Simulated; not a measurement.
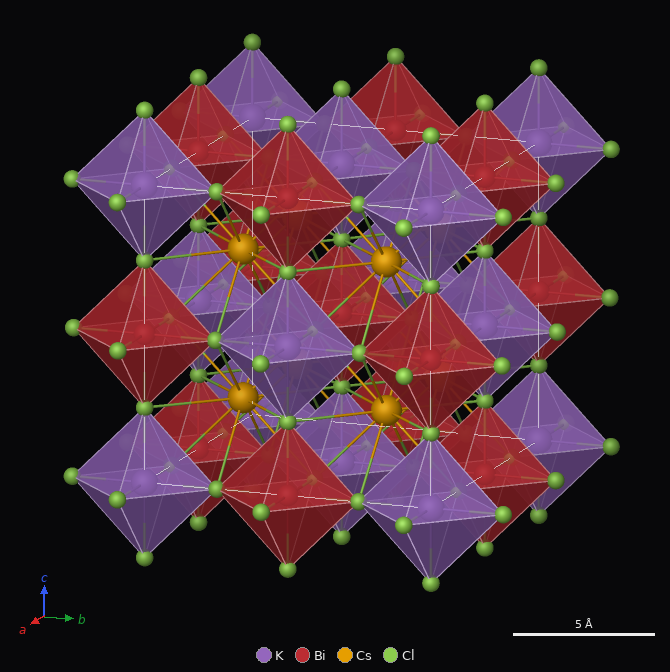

View slightly off an axis, drawn as a polyhedral model. Thin lines show the conventional unit cell, with boundary atoms drawn in all their periodic places. A few atoms beyond the faces are included. Cell: a = 10.90 Å, b = 10.90 Å, c = 10.90 Å, α = 90.00°, β = 90.00°, γ = 90.00°.

Where the cell comes from: a generated cell, made by putting these elements into a known structure type (the compound may or may not exist in this form). No relaxation was applied. It was run through an electronic-structure code as a DFT input.

### What is this?

The structure is one of Cs₂KBiCl₆. The atoms follow space group Fm-3m (No. 225); the Bravais lattice is face-centred cubic. The prototype is double perovskite (elpasolite, K₂NaAlF₆ type). One cell contains 8 Cs, 4 K, 4 Bi, 24 Cl, 40 atoms in all. The polyhedra are BiCl6 octahedra and KCl6 octahedra; they share corners. The coordination shell of K holds six Cl in an octahedral arrangement at about 2.7 Å. Bi is linked to six Cl in an octahedral arrangement at about 2.7 Å. Each Cs has twelve Cl in a cuboctahedral arrangement at about 3.9 Å. The Cl atoms are each bonded to four Cs, one K and one Bi in a distorted octahedral arrangement (about 3.9 Å to Cs, 2.7 Å to K, 2.7 Å to Bi).

Setup: DFT, PAW plane waves, PBE; 420 eV cutoff, k-points about 0.25 Å⁻¹ apart, Fermi-Dirac smearing of 0.1 eV, no spin polarisation.

### Metal or not?

An insulator at this level, with a gap of 3.96 eV on the k-mesh.

### State the Bader charges by element.

Cs +0.88 e; K +0.79 e; Bi +1.67 e; Cl -0.70 e.

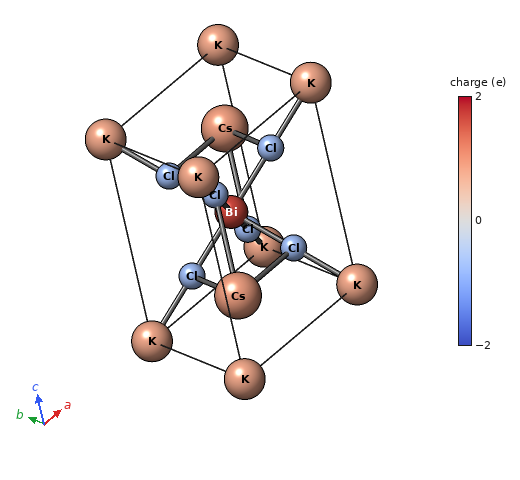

The atoms coloured by those charges. The run's cell of 10 atoms is drawn, so axes and origin can differ from the first picture.

### Is the structure relaxed at this level of theory?

No. The largest force is 0.58 eV/Å, on Cl. The pressure is 3.1 GPa, so the cell would expand.

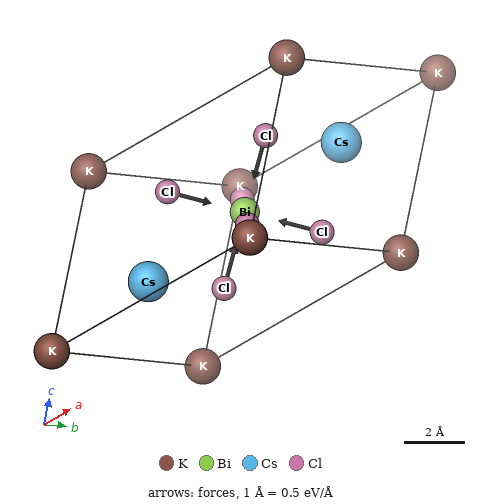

The forces as arrows. The run's cell of 10 atoms is drawn, so axes and origin can differ from the first picture.

Timing: the run behind this (10 atoms in its input) took 58 s of wall time on one thread (processor not recorded). The program was a development build.
